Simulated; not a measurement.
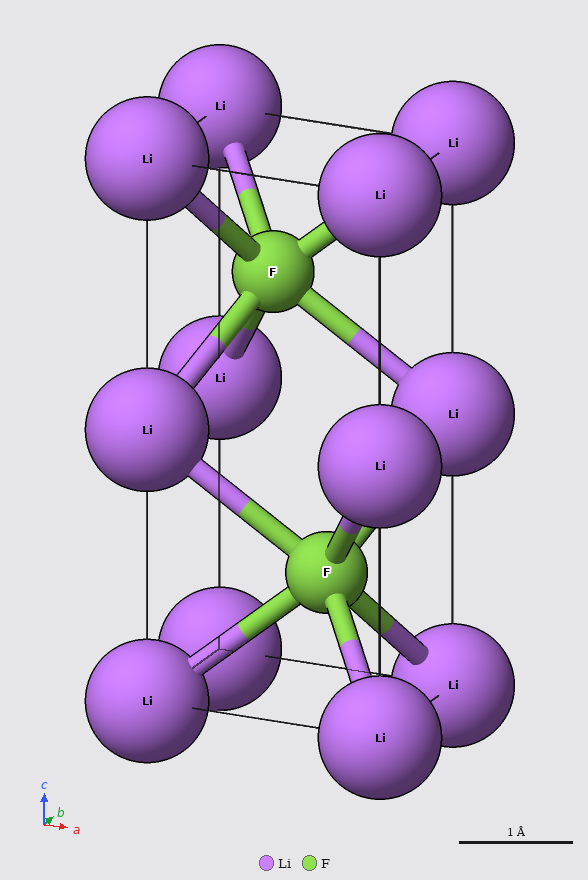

The image is a ball-and-stick drawing of a crystal, viewed slightly off an axis. The parallelepiped is the conventional unit cell. Cell: a = 2.83 Å, b = 2.83 Å, c = 4.88 Å, α = 90.00°, β = 90.00°, γ = 120.00°.

Source of the structure: a structure type filled with these elements by a generator (whether the compound takes this form wasn't checked). Earlier steps of the study may have refined or changed the cell and positions. It was the input of a calculation with the program.

Question: Explain the picture.

Answer: The stoichiometry is LiF. Space group P6_3/mmc (No. 194), lattice primitive hexagonal. This arrangement goes by the name nickel arsenide (NiAs) type. Cell content 2 Li, 2 F; Z = 2. Li bonds to six F in an octahedral arrangement at about 2.0 Å. Each F has six Li in a distorted trigonal prismatic arrangement at about 2.0 Å. The bonds build a three-dimensional framework.

Run with DFT PBEsol, scalar-relativistic, plane waves, PAW and these settings: a basis cut at 420 eV, k-point mesh 12×12×6, Gaussian smearing of 0.02 eV, no spin polarisation.

Question: What is the electronic character?

Answer: An insulator at this level, with a gap of 8.54 eV, direct.

Question: How charged are the atoms, by the Bader scheme?

Answer: Li +0.90 e; F -0.90 e.

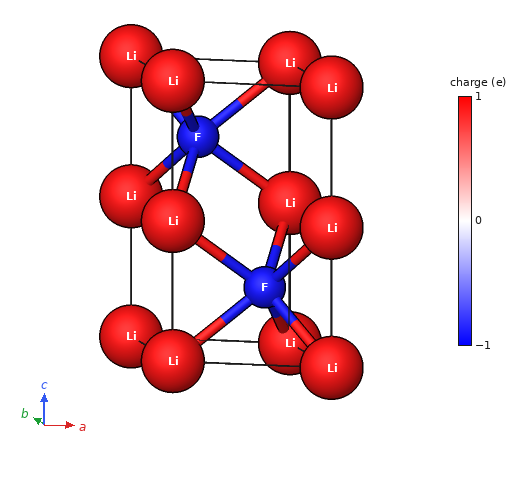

The atoms coloured by those charges. The run's cell of 4 atoms is drawn.

Question: Is the structure relaxed at this level of theory?

Answer: No. All forces vanish to within 0.01 eV/Å. The pressure is -2.9 GPa, so the cell would contract.

The PBEsol single point behind this (4 atoms in its input) took 13 s (wall time) on one thread of AMD EPYC 9R45 (Zen 5), with a peak memory of 0.41 GiB. The command was `dft run input.yaml --threads 1 --pin off --max-ram 2560MiB --backend cpu --events-out ev --progress --plain --runs-dir out`. The host was shared with other jobs. The program was a development build.
